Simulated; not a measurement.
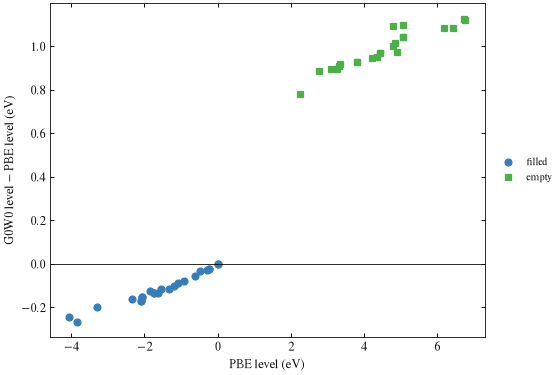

Change of each level from PBE to G0W0 against its PBE energy, both sets counted from their own valence top.

System: wurtzite SiC, space group P6_3mc (No. 186), 4 atoms in the cell, relaxed with r2SCAN; a = 3.075 Å, c = 5.048 Å (hexagonal axes). Starting point: PBE, norm-conserving set, no spin polarisation, no spin-orbit coupling, 6×6×4 k mesh, 1116 eV cutoff, fixed occupations. Many-body step: G0W0 with empty bands 155, screening cutoff 140 eV and frequency treatment contour deformation.

> By how much does the gap open?

Over the k points that were corrected, the smallest gap goes from 2.26 eV in PBE (Γ to K) to 3.04 eV in G0W0 (Γ to K), a change of +0.78 eV (+35 %).

> Is the valence band stretched or squeezed?

Down to 4.1 eV under the top, the filled levels drop by about 0.06 eV more for each eV of depth, so the valence band is stretched by about 6 %.

> What are the quasiparticle weights at the band edges?

The quasiparticle weight (renormalisation factor) lies between 0.77 and 0.82 for the top filled and first empty levels.

| k point | PBE direct gap (eV) | G0W0 direct gap (eV) |
| --- | --- | --- |
| M | 3.97 | 4.95 |
| Γ | 4.79 | 5.88 |
| K | 6.10 | 7.15 |

The k mesh is thin for GW. Bands, cutoffs and mesh are finite, so these values aren't at the basis limit.

The run behind this (4 atoms in its input) needed 61 s on 2 threads of Intel Xeon 6975P-C (Granite Rapids), with a peak memory of 0.81 GiB. Command: `dft run input.yaml --threads 2 --pin off --max-ram 3686MiB --backend cpu --events-out ev --progress --plain --runs-dir out`. The host was shared with other jobs. The program was a development build.
